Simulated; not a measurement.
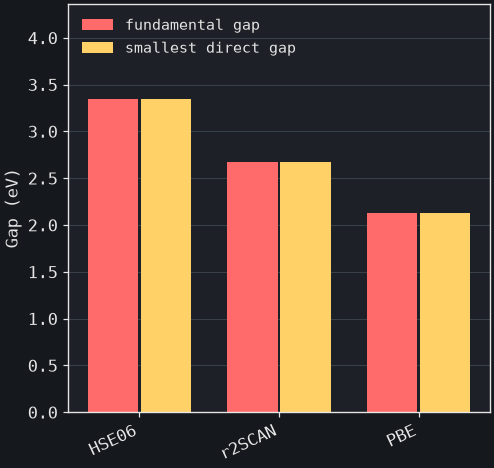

Gaps of ZnS, space group R3m (No. 160), 2 atoms in the cell, zincblende type, epitaxial (111) strain −4.0%, at several levels of theory on one cell (plane waves and PAW; edges over the mesh and the special points).

How does the gap depend on the level, and does its kind change?

Answer. In rising order: PBE 2.12 eV, r2SCAN 2.67 eV and HSE06 3.35 eV. It is direct at every level.

Cost: 3 timed runs behind this (inputs of 2 atoms) needed 1.2 to 26 s of wall time each, on 4 threads (processor not recorded). The program was a development build.
